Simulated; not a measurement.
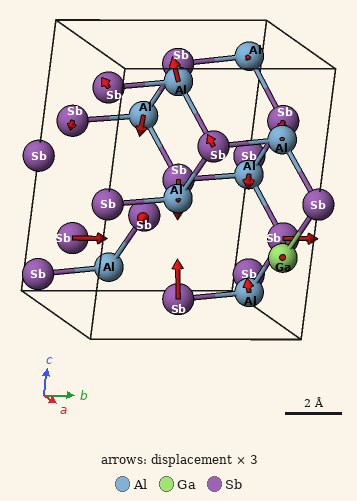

This is a relaxation of solid Al8GaSb10 (a generated structure, set up in P1) (coarse preliminary run). The starting structure is drawn; red arrows show the displacements (the part carried along by the change of the cell is left out), 3 times their true length.

Style: ball-and-stick. Shown: the cell of the calculation (origin shifted), slightly off an axis.

Case: 1 of 2 Ga atoms taken out at random.

The calculation used an electronic-structure code, DFT PBE, scalar-relativistic, plane waves, PAW.

The input:
```yaml
crystal:
  lattice:
    - [4.4013881231, 0.0, -6.2212132974]
    - [-4.4013881231, 0.0, -6.2212132974]
    - [2.2006940615, 11.0015175981, -3.1106066487]
  atoms:
    - { symbol: Al, position: [0.3979307595, 0.0004286096, 0.1993443089] }
    - { symbol: Al, position: [0.9051044816, 0.4983675695, 0.2001107742] }
    - { symbol: Al, position: [0.2967967107, 0.4955747693, 0.3994870913] }
    - { symbol: Al, position: [0.8026732123, 0.9989988111, 0.3989084781] }
    - { symbol: Al, position: [0.6992097399, 0.5021655048, 0.6004375265] }
    - { symbol: Al, position: [0.1987972288, 0.0026480498, 0.5963830864] }
    - { symbol: Al, position: [0.5976474261, 0.9994188732, 0.8019813092] }
    - { symbol: Al, position: [0.0984476329, 0.5018008454, 0.799375759] }
    - { symbol: Ga, position: [0.5020834835, 0.49674707, 0.9991229856] }
    - { symbol: Sb, position: [0.6275648515, 0.1257750365, 0.9983804544] }
    - { symbol: Sb, position: [0.1184869597, 0.6236209427, 0.0025714041] }
    - { symbol: Sb, position: [0.0304386401, 0.1227084857, 0.2028832424] }
    - { symbol: Sb, position: [0.5257677788, 0.6247996763, 0.2004044241] }
    - { symbol: Sb, position: [0.4250902031, 0.1279926099, 0.3969871455] }
    - { symbol: Sb, position: [0.9271305017, 0.6212455376, 0.401748492] }
    - { symbol: Sb, position: [0.8257941662, 0.1239349637, 0.5944348529] }
    - { symbol: Sb, position: [0.3229056135, 0.6306606261, 0.5959318461] }
    - { symbol: Sb, position: [0.230244868, 0.1226571247, 0.7975211956] }
    - { symbol: Sb, position: [0.7239808044, 0.6226155427, 0.7986386357] }
  symmetry: { detect: false }
basis:
  ecutwfc: 420
kpoints:
  mp_grid: { grid: [2, 2, 2], shift: [0.5, 0.5, 0.5] }
hamiltonian:
  xc: pbe
scf:
  occupations: { method: gaussian, width: 0.1 }
  lower_state_search: "off"
output:
  forces: true
  stress: true
  eigenvalues: true
relax:
  adjacent_minimum: "off"
  f_tol: 0.04
  max_steps: 50
  cell: { stress_tol: 0.3 }
```

Launched with:
```bash
dft run input.yaml --threads 4 --pin off --max-ram 9216MiB --backend cpu --events-out ev --progress --plain --runs-dir out
```

Atoms of which element are displaced furthest, and by how much?

Antimony: up to 0.52 Å, against 0.32 Å for aluminium.

Describe the change and its energy.

Over 6 accepted moves (8 points after the start) the energy falls by 28.0 meV per atom. The largest force component goes from 0.46 to 0.014 eV/Å. Pressure: −0.24 GPa at the start and 0.00 GPa at the end. The line search rejected the trial step at point 4 of the run, counted from 0. At 1 point the geometry stayed and the basis and grid were re-selected for the new cell (energy shift of 0.2 meV per atom at most each time). The atom that moves furthest relative to the cell is Sb12 (0.52 Å along [1 0 −3]). By element the largest moves are Sb 0.52 Å, Al 0.32 Å, Ga 0.07 Å. Cell: a 7.621 → 7.703 Å (+1.1 %), b 7.621 → 7.679 Å (+0.8 %), c 11.643 → 11.079 Å (−4.8 %), α 83.7° → 82.6°, β 70.9° → 69.7°, γ 70.6° → 68.2°. Volume −5.3 %. Near-neighbour distances that change, for instance: Sb12–Sb18 4.460 → 3.189 Å, Al4–Sb12 2.672 → 2.809 Å, Ga9–Sb10 2.666 → 2.793 Å, Al4–Sb16 2.639 → 2.750 Å. New near contacts form, among them: Sb12–Sb18 (4.46 → 3.19 Å). Among the angles between lasting bonds that change: Al2–Sb11–Al8 111.4° → 90.2°, Sb10–Ga9–Sb11 109.7° → 122.9°, Sb11–Al8–Sb17 110.9° → 99.8°. The space group stays P1 (No. 1).

Limits of the set-up: the k-point mesh may be coarse for a cell with partly filled bands.

Time and hardware: the PBE cell relaxation behind this (19 atoms in its input) needed 55 s of wall time on 4 threads of Intel Xeon 6975P-C (Granite Rapids), with a peak memory of 1.6 GiB. The host was shared, so the time is rough. The program was a development build.
